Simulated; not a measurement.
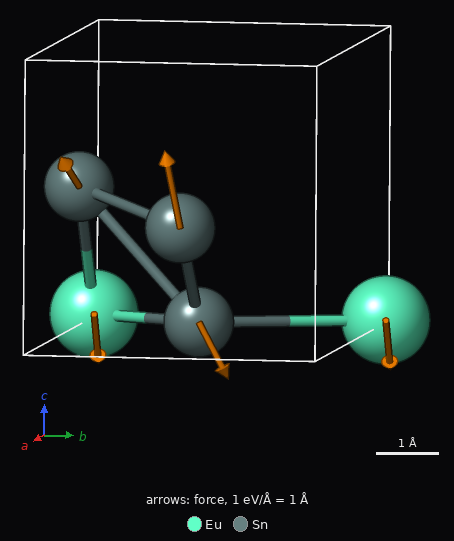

Starting geometry of a crystal of EuSn$_{3}$ (a generated structure, set up in P1) with the computed forces as orange arrows. A ball-and-stick model of the cell of the calculation, seen slightly off an axis.

The start is a substituted structure.

Method: DFT, PAW plane waves, PBE. Settings: plane-wave cutoff 420 eV; k-point mesh 4 × 4 × 4; occupations fermi dirac; smearing width 0.05 eV; collinear spin; atoms relaxed in a fixed cell; at most 60 steps.

> Is this structure relaxed? If not, where do the atoms go?

It isn't relaxed: the largest force vector, on a Sn atom, is 1.46 eV/Å. The atoms end up moving mostly along the starting forces (cosine between the two patterns 0.86). A Sn atom moves most: 0.37 Å along [1 −1 3]. Largest moves by element: Sn 0.37 Å, Eu 0.22 Å. The cell stays as it was. Among the contacts that change: Sn–Sn 3.926 → 3.373 Å, Sn–Sn 2.825 → 3.349 Å, Sn–Sn 3.755 → 3.284 Å, Sn–Sn 3.240 → 3.608 Å. The space group stays P1 (No. 1). The energy falls by 0.484 eV per cell of the calculation in 4 geometry steps. The largest force component goes from 1.4 to 0.0053 eV/Å.

Limits of the set-up: 4f states are treated without a Hubbard U.

Timing: the run behind this (4 atoms in its input) took 2.7 min on 2 threads of Arm Neoverse V1, with a peak memory of 0.53 GiB. Command: `dft run input.yaml --threads 2 --pin off --max-ram 4096MiB --backend cpu --events-out ev --progress --plain --runs-dir out`. The host was shared, and the program was a development build.
